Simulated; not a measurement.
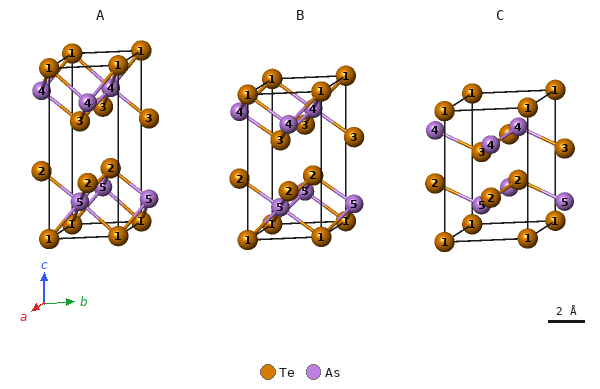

3 geometries from one relaxation of solid Te$_{3}$As$_{2}$ (built on the Mg3Sb2-164 type type), in shuffled order. Style: ball-and-stick. Shown: the cell of the calculation, slightly off an axis.

Computed with an electronic-structure code, DFT, PBEsol, plane waves, PAW. Settings: plane-wave cutoff 420 eV; k-point mesh 6 × 6 × 4; occupations fermi dirac; smearing width 0.03 eV; no spin polarisation; cell and atoms relaxed; force threshold 0.01 eV/Å; at most 120 steps.

Question: Order the frames from highest to lowest energy.

Answer: C, B, A. They are steps 0, 4, 17, at +395 meV per atom, +89.1 meV per atom relative to the last. The largest moves relative to the cell, 0.44 Å, are those of As4 and As5. As4 goes along +c. By element the largest moves are As 0.44 Å, Te 0.21 Å. Cell: a = b 4.816 → 4.001 Å (−16.9 %), c 7.630 → 9.959 Å (+30.5 %). Volume −9.9 %. Near-neighbour distances that change, for instance: Te2–As4 3.092 → 4.687 Å, Te2–Te3 3.446 → 3.845 Å, Te1–As4 3.280 → 2.947 Å, Te2–As5 2.974 → 2.818 Å. Bond angles that change, for instance: As4–Te3–As4 108.1° → 90.5°, Te3–As4–Te3 108.1° → 90.5°. The space group stays P-3m1 (No. 164). Over 14 accepted moves (17 points after the start) the energy falls by 395 meV per atom. The largest force component goes from 0.8 to 0.0023 eV/Å. Pressure: −4.68 GPa at the start and 0.01 GPa at the end. The line search rejected the trial step at point 14 of the run, counted from 0. At 2 points the geometry stayed and the basis and grid were re-selected for the new cell (energy shift of 13.3 meV per atom at most each time). The run took 3.6 min on 2 threads of Intel(R) Xeon(R) Processor @ 2.50GHz (Skylake/Cascade Lake), with other jobs on the host, peak memory 0.53 GiB.
